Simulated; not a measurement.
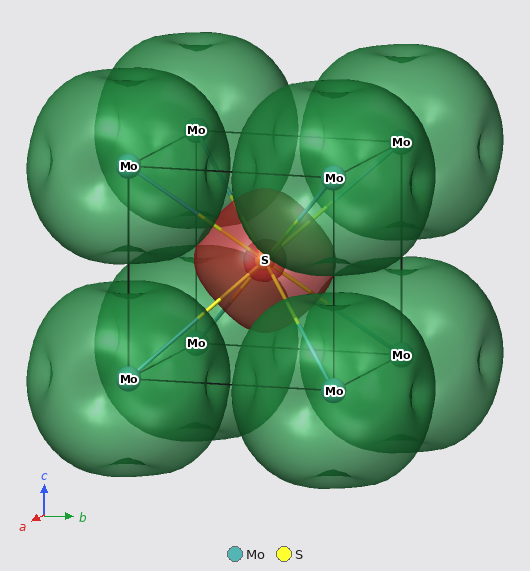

MoS. Isosurfaces of the spin density (up minus down) at +0.03 (green) and −0.03 e/Å³ (red), seen slightly off an axis. Sticks mark near contacts.

Space group Pm-3m; started from the CsCl (B2) prototype, which need not be the ambient phase; Hubbard U of 4.38 eV on Mo d only; spin-polarised.

All numbers below come from DFT PBE+U, scalar-relativistic, plane waves, PAW.

Core electrons are frozen (PAW), and the valence fields are smoothed inside the atomic spheres.

Which atoms carry the moments, and with what signs?

Answer. The largest spin moments sit on Mo: +1.7 μB in one cell of 2 atoms, with smaller moments on other sites: S (up to −0.23 μB): parallel moments on the main sites in this solution. The cell of the calculation (2 atoms) carries 1.9 μB of net spin moment.

A run of the PBE+U single point behind this (2 atoms in its input) took 15 s of wall time on one thread of AMD EPYC 7R43 (Zen 3), with a peak memory of 0.47 GiB. The host was shared with other jobs. The program was a development build.
